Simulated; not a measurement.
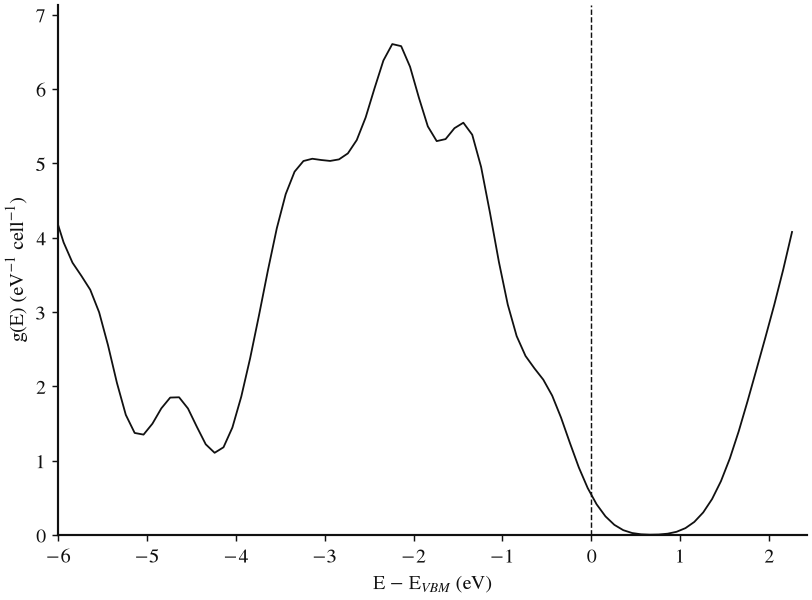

Density of states. Energies are counted from the top of the valence band. The DOS curve is built from the levels of the k mesh with Gaussians 0.55 eV wide, which also blur the band edges; ripples of that width can come from the mesh.

System: InGa₃P₄ (ordered alloy on zincblende lattice), space group P-4m2 (No. 115), 8 atoms in the cell, relaxed with r2SCAN.

```
Ga P In
1.0
     3.92730    0.00000    0.00000
     0.00000    3.92730    0.00000
     0.00000    0.00000   11.17724
Ga P In
3 4 1
Cartesian
  0.0000 0.0000 8.4947
  1.9636 1.9636 0.0000
  0.0000 0.0000 2.6825
  0.0000 1.9636 9.8368
  1.9636 0.0000 1.3404
  0.0000 1.9636 4.0095
  1.9636 0.0000 7.1678
  1.9636 1.9636 5.5886
```

Method: PBE, built-in PAW set, no spin polarisation, no spin-orbit coupling, 6×6×2 k mesh, 420 eV cutoff, Fermi-Dirac smearing of 0.02 eV.

Question: Metal or insulator, going by the density of states?

Answer: There is a gap; over the k points computed it is 1.31 eV (direct to within 0.02 eV).

Spin-orbit coupling is left out, which matters for In. LDA, GGA and most meta-GGA functionals understate gaps. The cell was built by a generator and needn't be a form met in nature.

Timing: the PBE band structure behind this (8 atoms in its input) needed 15 s on 4 threads of Arm Neoverse V1, with a peak memory of 0.7 GiB. Launch command: `dft run input.yaml --threads 4 --pin off --max-ram 6451MiB --backend cpu --events-out ev --progress --plain --runs-dir out`. The host was shared, and the program was a development build.
